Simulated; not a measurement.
## Single-point calculation, with input and output: CuO (part 2 of 2)

The same run, continued: CuO (R-3m, 4 atoms in the cell); DFT PBE, scalar-relativistic, plane waves, PAW, spin-polarised; cutoff 420 eV, 18×18×18 k-mesh, Gaussian smearing of 0.1 eV, collinear spins. The structure was built on a prototype by a generator; it need not be a known phase. It belongs to a series of runs on one base structure; here: volume fm: 0.8 V/V0.

Geometry of the input (Å; fractional positions):
```
1.4051  0.8112  5.2614
-1.4051  0.8112  5.2614
0.0000  -1.6225  5.2614
Cu 0.0000  0.0000  0.0000
Cu 0.5000  0.5000  0.5000
O  0.1062  0.1062  0.1062
O  0.8938  0.8938  0.8938
```

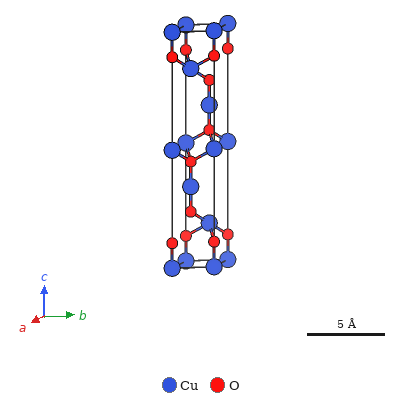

*The structure (ball-and-stick view of the cell 3 times as large as that of the calculation, set on its symmetry axes, seen slightly off an axis). An atom can appear more than once, as a periodic image.*

Log, continued
```
SCF iter   1: F=—  HF=-14381.282193 eV  |F-HF|=—  |Δ(HF+E_count)|=         —  Δρ=7.62e-2 (↑7.62e-2 ↓6.87e-2)  dr2=7.56e0  dr2_m=8.70e-2  M=1.145 μB ∫|m|=1.148 μB  β_m=0.30  ethr=3.10e-3  ⟨swp⟩=5.1  Hψ=121433  notcnv=0
preconditioner: auto → Kerker (q_TF=auto, 2.882 Å⁻¹)  [metal: Δε(μ)=0.001 eV  Ē_g=13.985 eV  σ=0.100 eV  W_gap=0.00  n_scr=16 (ndim 8)  ℏωp=36.1 eV  f_vac=0.000  D(μ)=2.61/eV (n_scr^D=30)]
spin=Collinear: Kerker preconditioning applied to the charge; magnetization (m = ρ↑ − ρ↓) channel mixes plain (no charge-response kernel on spin).
SCF iter   2: F=—  HF=-14380.977684 eV  |F-HF|=—  |Δ(HF+E_count)|=   3.05e-1  Δρ=3.95e-2 (↑3.63e-2 ↓3.95e-2)  dr2=9.61e-1  dr2_m=2.38e-1  M=0.999 μB ∫|m|=1.004 μB  β_m=0.30  ethr=3.10e-3  ⟨swp⟩=2.4  Hψ=66417  notcnv=0  defer=1449
SCF iter   3: F=—  HF=-14380.964780 eV  |F-HF|=—  |Δ(HF+E_count)|=   1.29e-2  Δρ=3.09e-2 (↑3.09e-2 ↓2.33e-2)  dr2=1.50e0  dr2_m=5.11e-2  M=1.144 μB ∫|m|=1.151 μB  β_m=0.30  ethr=1.92e-3  ⟨swp⟩=2.4  Hψ=60540  notcnv=0  defer=1458
SCF iter   4: F=—  HF=-14380.760457 eV  |F-HF|=—  |Δ(HF+E_count)|=   2.04e-1  Δρ=4.43e-2 (↑1.64e-2 ↓4.43e-2)  dr2=5.16e-1  dr2_m=1.58e-1  M=0.988 μB ∫|m|=1.000 μB  β_m=0.30  ethr=1.92e-3  ⟨swp⟩=3.0  Hψ=57696  notcnv=0  defer=1461
SCF iter   5: F=—  HF=-14380.748107 eV  |F-HF|=—  |Δ(HF+E_count)|=   1.23e-2  Δρ=3.38e-2 (↑1.04e-2 ↓3.38e-2)  dr2=3.05e-1  dr2_m=8.65e-2  M=0.997 μB ∫|m|=1.011 μB  β_m=0.30  ethr=1.03e-3  ⟨swp⟩=2.0  Hψ=50009  notcnv=0  defer=1446
SCF iter   6: F=—  HF=-14380.834107 eV  |F-HF|=—  |Δ(HF+E_count)|=   8.60e-2  Δρ=1.19e-2 (↑1.19e-2 ↓8.85e-3)  dr2=6.80e-2  dr2_m=2.11e-2  M=1.078 μB ∫|m|=1.093 μB  β_m=1.00  ethr=6.10e-4  ⟨swp⟩=2.0  Hψ=52906  notcnv=0  defer=1446
SCF iter   7: F=—  HF=-14380.822201 eV  |F-HF|=—  |Δ(HF+E_count)|=   1.19e-2  Δρ=6.02e-3 (↑6.02e-3 ↓4.27e-3)  dr2=2.46e-2  dr2_m=1.14e-3  M=1.108 μB ∫|m|=1.130 μB  β_m=0.30  ethr=1.36e-4  ⟨swp⟩=2.0  Hψ=47231  notcnv=0  defer=1443
SCF iter   8: F=—  HF=-14380.826278 eV  |F-HF|=—  |Δ(HF+E_count)|=   4.08e-3  Δρ=4.94e-3 (↑4.52e-3 ↓4.94e-3)  dr2=1.86e-2  dr2_m=2.00e-3  M=1.135 μB ∫|m|=1.157 μB  β_m=1.00  ethr=4.91e-5  ⟨swp⟩=2.0  Hψ=49668  notcnv=0  defer=1442
SCF iter   9: F=—  HF=-14380.830107 eV  |F-HF|=—  |Δ(HF+E_count)|=   3.83e-3  Δρ=3.61e-3 (↑2.36e-3 ↓3.61e-3)  dr2=7.78e-3  dr2_m=6.63e-4  M=1.160 μB ∫|m|=1.184 μB  β_m=1.00  ethr=3.71e-5  ⟨swp⟩=2.2  Hψ=50187  notcnv=0  defer=1442
SCF iter  10: F=—  HF=-14380.830206 eV  |F-HF|=—  |Δ(HF+E_count)|=   9.90e-5  Δρ=1.16e-3 (↑1.16e-3 ↓5.56e-4)  dr2=4.42e-4  dr2_m=1.08e-4  M=1.166 μB ∫|m|=1.191 μB  β_m=0.30  ethr=1.56e-5  ⟨swp⟩=1.0  Hψ=34498  notcnv=0  defer=1442
SCF iter  11: F=—  HF=-14380.830896 eV  |F-HF|=—  |Δ(HF+E_count)|=   6.90e-4  Δρ=9.65e-4 (↑4.83e-4 ↓9.65e-4)  dr2=1.16e-4  dr2_m=1.56e-4  M=1.170 μB ∫|m|=1.195 μB  β_m=0.30  ethr=8.84e-7  ⟨swp⟩=2.0  Hψ=46971  notcnv=0  defer=1442
Mixer restart at iter 11: flushing history
spin-set hold released at iteration 11 (site moments contracting): the magnetisation degrees of freedom join the quasi-Newton model from the next iteration; the mixer history was flushed
SCF iter  12: F=—  HF=-14380.831299 eV  |F-HF|=—  |Δ(HF+E_count)|=   4.03e-4  Δρ=7.48e-4 (↑7.18e-4 ↓7.48e-4)  dr2=5.12e-6  dr2_m=1.74e-4  M=1.179 μB ∫|m|=1.204 μB  β_m=0.65  ethr=2.33e-7  ⟨swp⟩=2.4  Hψ=55683  notcnv=0  defer=1442
SCF iter  13: F=—  HF=-14380.831815 eV  |F-HF|=—  |Δ(HF+E_count)|=   5.16e-4  Δρ=1.04e-3 (↑9.04e-4 ↓1.04e-3)  dr2=3.66e-4  dr2_m=2.07e-4  M=1.191 μB ∫|m|=1.218 μB  β_m=0.65  ethr=1.02e-8  ⟨swp⟩=3.0  Hψ=72283  notcnv=0  defer=1442
SCF iter  14: F=—  HF=-14380.832136 eV  |F-HF|=—  |Δ(HF+E_count)|=   3.21e-4  Δρ=2.27e-3 (↑1.24e-3 ↓2.27e-3)  dr2=1.52e-3  dr2_m=6.69e-4  M=1.220 μB ∫|m|=1.247 μB  β_m=0.18  ethr=1.02e-8  ⟨swp⟩=3.0  Hψ=79042  notcnv=0  defer=1442  recentre
SCF iter  15: F=—  HF=-14380.831847 eV  |F-HF|=—  |Δ(HF+E_count)|=   2.89e-4  Δρ=7.78e-4 (↑6.44e-4 ↓7.78e-4)  dr2=1.85e-5  dr2_m=1.62e-4  M=1.204 μB ∫|m|=1.230 μB  β_m=0.30  ethr=1.02e-8  ⟨swp⟩=3.1  Hψ=73701  notcnv=0  defer=1445
SCF iter  16: F=—  HF=-14380.832080 eV  |F-HF|=—  |Δ(HF+E_count)|=   2.33e-4  Δρ=2.78e-4 (↑2.78e-4 ↓2.47e-4)  dr2=2.70e-5  dr2_m=1.66e-5  M=1.230 μB ∫|m|=1.258 μB  β_m=0.39  ethr=1.02e-8  ⟨swp⟩=3.0  Hψ=78080  notcnv=0  defer=1446
SCF iter  17: F=—  HF=-14380.832162 eV  |F-HF|=—  |Δ(HF+E_count)|=   8.15e-5  Δρ=9.91e-5 (↑8.57e-5 ↓9.91e-5)  dr2=5.58e-6  dr2_m=2.24e-6  M=1.251 μB ∫|m|=1.280 μB  β_m=0.59  ethr=1.02e-8  ⟨swp⟩=2.5  Hψ=69595  notcnv=0  defer=1446
SCF iter  18: F=—  HF=-14380.832165 eV  |F-HF|=—  |Δ(HF+E_count)|=   2.97e-6  Δρ=5.72e-5 (↑5.72e-5 ↓5.23e-5)  dr2=1.81e-6  dr2_m=6.52e-8  M=1.248 μB ∫|m|=1.277 μB  β_m=0.79  ethr=1.02e-8  ⟨swp⟩=2.0  Hψ=52230  notcnv=0  defer=1445
SCF iter  19: F=—  HF=-14380.832166 eV  |F-HF|=—  |Δ(HF+E_count)|=   1.02e-6  Δρ=9.91e-5 (↑6.42e-5 ↓9.91e-5)  dr2=6.21e-6  dr2_m=3.02e-7  M=1.249 μB ∫|m|=1.278 μB  β_m=0.79  ethr=3.63e-9  ⟨swp⟩=2.1  Hψ=50631  notcnv=0  defer=1445  recentre
SCF iter  20: F=—  HF=-14380.832165 eV  |F-HF|=—  |Δ(HF+E_count)|=   6.26e-7  Δρ=2.29e-5 (↑7.98e-6 ↓2.29e-5)  dr2=2.98e-7  dr2_m=3.96e-8  M=1.249 μB ∫|m|=1.278 μB  β_m=0.90  ethr=3.63e-9  ⟨swp⟩=2.0  Hψ=45484  notcnv=0  defer=1445
SCF iter  21: F=—  HF=-14380.832165 eV  |F-HF|=—  |Δ(HF+E_count)|=   2.59e-9  Δρ=1.70e-5 (↑5.89e-6 ↓1.70e-5)  dr2=1.80e-7  dr2_m=1.55e-8  M=1.249 μB ∫|m|=1.278 μB  β_m=0.80  ethr=5.96e-10  ⟨swp⟩=1.0  Hψ=34666  notcnv=0  defer=1445
iter 22 met the thresholds in force, and the SCF goes on: an eigenvalue changes by 1.32 meV, over its tolerance of 0.50 meV (output.eigenvalues, Limitations)
SCF iter  22: F=-14380.832165 eV  HF=-14380.832165 eV  |F-HF|=4.53e-8  |Δ(HF+E_count)|=   9.50e-9  Δρ=7.27e-6 (↑4.42e-6 ↓7.27e-6)  dr2=4.35e-8  dr2_m=1.69e-9  M=1.249 μB ∫|m|=1.278 μB  β_m=0.66  ethr=2.00e-10  ⟨swp⟩=10.8  Hψ=220477  notcnv=0
SCF iter  23: F=-14380.832165 eV  HF=-14380.832165 eV  |F-HF|=1.51e-9  |Δ(HF+E_count)|=   3.92e-9  Δρ=9.57e-7 (↑9.57e-7 ↓8.75e-7)  dr2=1.83e-9  dr2_m=3.91e-11  M=1.249 μB ∫|m|=1.278 μB  ethr=8.70e-11  ⟨swp⟩=5.0  Hψ=178992  notcnv=0
SCF 1 converged in 23 iterations: F = -14380.832165 eV  dr2 = 1.83e-9
  greatest PAW one-centre occupation: 1.000 electrons in one spin orbital (limit 2), on the Cu atom at site 1 (counted from 0), in its partial waves of l = 0
SCF converged after 23 iterations
an eigenvalue changed by more than its tolerance at an iteration that met the thresholds in force, so the SCF went on 1 time: the last check found none over its tolerance
Magnetization: 1.2489 μB (25.6245 up, 24.3755 down)
Absolute magnetization: 1.2760 μB (∫|ρ↑−ρ↓|, with the PAW one-centre terms)
Spin contamination: 0.0069 ħ² per cell (⟨S²⟩ above its minimum at these occupations)
Per-site moments (μB) at R_I (Å): [(0.11306608969750584, 0.6912384287954502), (0.624126665463219, 0.7765960278493411), (0.21097866834698537, 0.6912384287954502), (0.2109786683469853, 0.6912384287954502)]
Free energy (F): -14380.832165 eV
Harris-Foulkes:  -14380.832165 eV  (|F-HF|=1.51e-9)
Internal energy: -14380.819138 eV  (E = F + TS)
E sigma→0 (E₀):  -14380.825652 eV
Entropy (-TS):   -0.013027 eV (-3.257 meV/atom)
Fermi energy:    14.599819 eV
--- Per-component energies (eV) ---
  E_band       = -775.923835
  E_kinetic    = 955.116837
  E_local      = -9443.063375  (includes V_loc(G=0)·N_el)
  E_nonlocal   = 868.363141
  E_hartree    = 4106.945688
  E_xc         = -329.032678
  E_vxc        = -422.844201  (∫ρ·V_xc dr)
  E_paw        = -3628.243079  (= ΣΔE_a)
  E_vpaw       = -947.394250  (= ΣTr[D̂ρ^β])
  E_aug_tail   = 0.005308  (compensation charges beyond the density's cutoff)
  E_ewald      = -6910.910980
  E_smearing   = -0.013027  (= −TS)
  E_closure    = 0.000000  (closes the sum)
  Σ components = -14380.832165   (vs F -14380.832165, Δ=0.00e0)
--- Forces (eV/Å), atoms counted from 1 ---
  atom   1  Cu     0.00000000     0.00000000     0.00000000
  atom   2  Cu     0.00000000     0.00000000     0.00000000
  atom   3  O      0.00000000     0.00000000     0.64783223
  atom   4  O     -0.00000000    -0.00000000    -0.64783223
  max |Σ_I F_I| component: 1.11e-16 eV/Å
--- Stress (GPa, compression-positive) ---
       42.413599       0.000000       0.000000
        0.000000      42.413599      -0.000000
        0.000000      -0.000000      82.164143
  P = ⅓ Tr σ = 55.6638 GPa (556.638 kbar)
--- Band table (eV; the first three rows and the last of 1160) ---
  k-point 0 ↑: bands = ["-99.5926", "-98.4176", "-56.9628", "-56.9628", "-56.8890", "-56.1530", "-55.6033", "-55.6033", "-7.1574", "-5.0719", "4.8356", "7.3927", "7.3927", "9.4042", "10.4054", "10.7005", "10.7005", "11.4154", "11.4154", "11.4683", "11.5015", "11.5015", "11.6775", "11.6775", "15.0975", "15.0975", "17.7279", "21.7248", "24.0605", "29.2558", "31.5200"]
  k-point 1 ↑: bands = ["-99.5925", "-98.4175", "-56.9637", "-56.9630", "-56.8889", "-56.1529", "-55.6041", "-55.6035", "-7.1197", "-5.0655", "4.8794", "7.3304", "7.4106", "9.3997", "10.4188", "10.5906", "10.6062", "11.2950", "11.3810", "11.4776", "11.5587", "11.6641", "11.6923", "11.7243", "15.0043", "15.0605", "17.7895", "21.8792", "24.1133", "29.3111", "31.1706"]
  k-point 2 ↑: bands = ["-99.5923", "-98.4174", "-56.9663", "-56.9637", "-56.8885", "-56.1527", "-55.6062", "-55.6041", "-7.0090", "-5.0478", "5.0065", "7.1719", "7.4626", "9.3166", "10.2382", "10.3366", "10.6221", "11.2236", "11.3798", "11.4594", "11.6334", "11.6633", "11.7589", "12.0034", "14.7587", "14.9563", "17.9475", "22.2963", "24.2635", "29.4229", "30.3661"]
  k-point 579 ↓: bands = ["-98.7458", "-98.2650", "-56.1332", "-56.1332", "-56.0847", "-55.9489", "-55.4830", "-55.4830", "-6.5230", "-5.1742", "6.6035", "8.2104", "8.2104", "8.3945", "9.5925", "10.3923", "10.3923", "11.2197", "11.2197", "11.7567", "11.7567", "12.2527", "13.6569", "13.6569", "15.2683", "15.2683", "19.5395", "20.7199", "23.9254", "29.1586", "31.4957"]
--- Löwdin populations: 4 sites ---
  site symbol       q [e]    m [muB]
     0     Cu     18.3080     0.1014
     1     Cu     17.6698     0.5461
     2      O      6.8917     0.2948
     3      O      6.8917     0.2948
  spilling = 0.004773 (of n_electrons = 50.000000)
```

File populations.tsv
```
# site	symbol	l	j	q_up	q_dn
# orbitals = lowdin
# n_electrons = 50.000000
# spilling = 0.004773
0	Cu	0_3S	-	0.997945	0.997896
0	Cu	0_4S	-	0.413474	0.405367
0	Cu	1_3P	-	2.999246	2.998836
0	Cu	2_3D	-	4.794058	4.701221
1	Cu	0_3S	-	0.997604	0.997642
1	Cu	0_4S	-	0.248715	0.257228
1	Cu	1_3P	-	2.999013	2.998951
1	Cu	2_3D	-	4.862628	4.308048
2	O	0_2S	-	0.914667	0.897395
2	O	1_2P	-	2.678584	2.401093
3	O	0_2S	-	0.914667	0.897395
3	O	1_2P	-	2.678584	2.401093
```

Results in brief

| quantity | value |
| --- | --- |
| outcome | converged |
| space group (tolerance 0.01 Å) | R-3m (166) |
| electrons treated | 50 |
| free energy | −14380.8322 eV |
| Fermi energy | 14.600 eV |
| gap on the k-point mesh | none (metallic) |
| net moment of the cell | 1.25 μB |
| integrated absolute moment | 1.28 μB |
| pressure | 55.66 GPa |
| largest force (length of the vector) | 0.648 eV/Å |
| hardware | 1 thread of Arm Neoverse V1, 24 GiB of memory available, shared host |
| wall time | 3.5 min |
| peak memory | 1 GiB |
